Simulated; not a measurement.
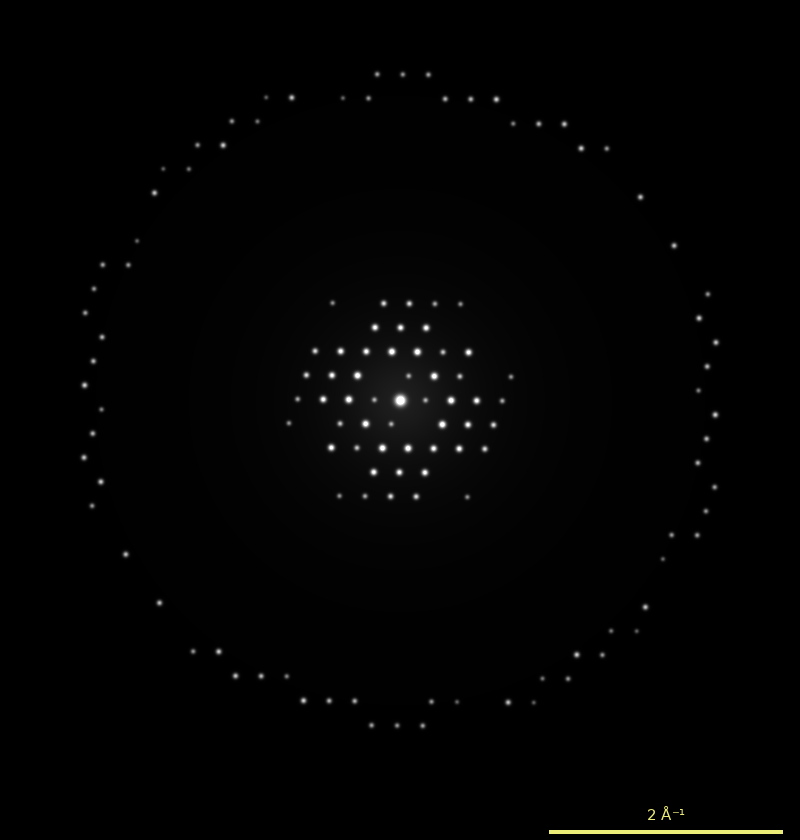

Wide-angle electron diffraction pattern, simulated kinematically at 60 kV (λ = 0.0487 Å, B = 0.2 Å², logarithmic intensity scale). The centre holds the zero-order Laue zone; the ring outside it is the first higher-order Laue zone that is excited.

Measure the ring and find the spacing of the reciprocal-lattice layers along the beam.

Answer. The ring radius is about 2.7 Å⁻¹, so H ≈ λG²/2 is about 0.18 Å⁻¹, and 1/H, about 5.6 Å, is the shortest lattice translation along the beam.

The crystal is ThIr2, space group Fd-3m (No. 227), a = 7.86 Å, seen along [110]; the conventional repeat 11.11 Å is 2 times 1/H because of the F centring. Structure: the input geometry of an electronic-structure calculation (not necessarily at equilibrium).

What symmetry do the zero layer and the whole pattern have?

Answer. Zero layer: 2mm. With the outer ring, and with Friedel's law holding in this kinematic picture: 2mm.

Cost: the PBE single point behind this (6 atoms in its input) needed 2.1 s on 8 threads of AMD EPYC 7R43 (Zen 3), with a peak memory of 0.69 GiB. The host was shared with other jobs. The program was a development build.
